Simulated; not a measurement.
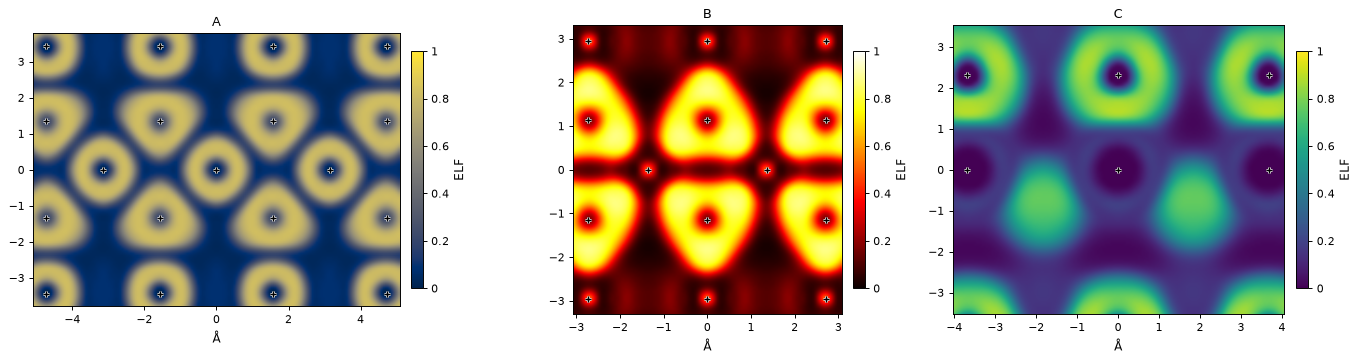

The electron localisation function of 3 systems, each on a plane through atoms (crosses mark nuclei in the plane).

Level of theory: DFT, r2SCAN, plane waves, PAW.

System 1: SiO2, the (11̄0) plane of the conventional cell. Space group P4₂/mnm; started from the rutile prototype, which need not be the ambient phase; changed on purpose from its base cell (uniaxial z strain +2.0%); computed pressure about −7 GPa in this cell.

```
Si O
1.0
     4.18519    0.00000    0.00000
     0.00000    4.18519    0.00000
     0.00000    0.00000    2.72222
Si O
2 4
Direct
  0.00000 0.00000 0.00000
  0.50000 0.50000 0.50000
  0.30601 0.30601 0.00000
  0.19399 0.80601 0.50000
  0.80601 0.19399 0.50000
  0.69399 0.69399 0.00000
```

System 2: ZnS, the (010) plane of the conventional cell. Space group P6₃mc; started from the wurtzite prototype, which need not be the ambient phase; changed on purpose from its base cell (epitaxial xy strain -3.0%); computed pressure about 4 GPa in this cell.

```cif
data_structure
_symmetry_space_group_name_H-M 'P 1'
_symmetry_Int_Tables_number 1
_cell_length_a 3.6913
_cell_length_b 3.6913
_cell_length_c 6.3602
_cell_angle_alpha 90.000
_cell_angle_beta 90.000
_cell_angle_gamma 120.000
_cell_volume 75.05
loop_
_atom_site_label
_atom_site_type_symbol
_atom_site_fract_x
_atom_site_fract_y
_atom_site_fract_z
_atom_site_occupancy
Zn1 Zn 0.33333 0.66667 0.00512 1
Zn2 Zn 0.66667 0.33333 0.50512 1
S1 S 0.33333 0.66667 0.36988 1
S2 S 0.66667 0.33333 0.86988 1
```

System 3: ZrO2, the (110) plane of the conventional cell. Space group P4₂/mnm; started from the rutile prototype, which need not be the ambient phase; changed on purpose from its base cell (uniaxial z strain -3.0%); computed pressure about 8 GPa in this cell.

```
CELL_PARAMETERS angstrom
4.86777 0.00000 0.00000
0.00000 4.86777 0.00000
0.00000 0.00000 3.15948
ATOMIC_POSITIONS crystal
Zr 0.00000 0.00000 0.00000
Zr 0.50000 0.50000 0.50000
O 0.30396 0.30396 0.00000
O 0.19604 0.80396 0.50000
O 0.80396 0.19604 0.50000
O 0.69604 0.69604 0.00000
```

**Match each panel to its system.**

Panel A is system 3, ZrO2: the plane holds Zr and O. Zr–O (2.08 Å): the ELF peaks at about 0.80 in the valence shell of O, 0.6 Å from its nucleus, and drops to about 0.20 between the two atoms (no shared electron pair shows on this line). Panel B is system 1, SiO2: the plane holds Si and O. Si–O (1.78 Å): the ELF peaks at about 0.85 between the atoms. Panel C is system 2, ZnS: the plane holds Zn and S. Zn–S (2.32 Å): the ELF peaks at about 0.90 in the valence shell of S, 0.9 Å from its nucleus, and is about 0.55 at the midpoint.

Timing: 3 timed runs behind this (r2SCAN single point; inputs of 4 to 6 atoms) took 3.4 to 8.2 s of wall time each, on 2 threads of AMD EPYC 7R13 (Zen 3). Launch command of the longest: `dft run input.yaml --threads 2 --pin off --max-ram 18432MiB --backend cpu --events-out ev --progress --plain --runs-dir out`. The hosts were shared with other jobs. The program was a development build.
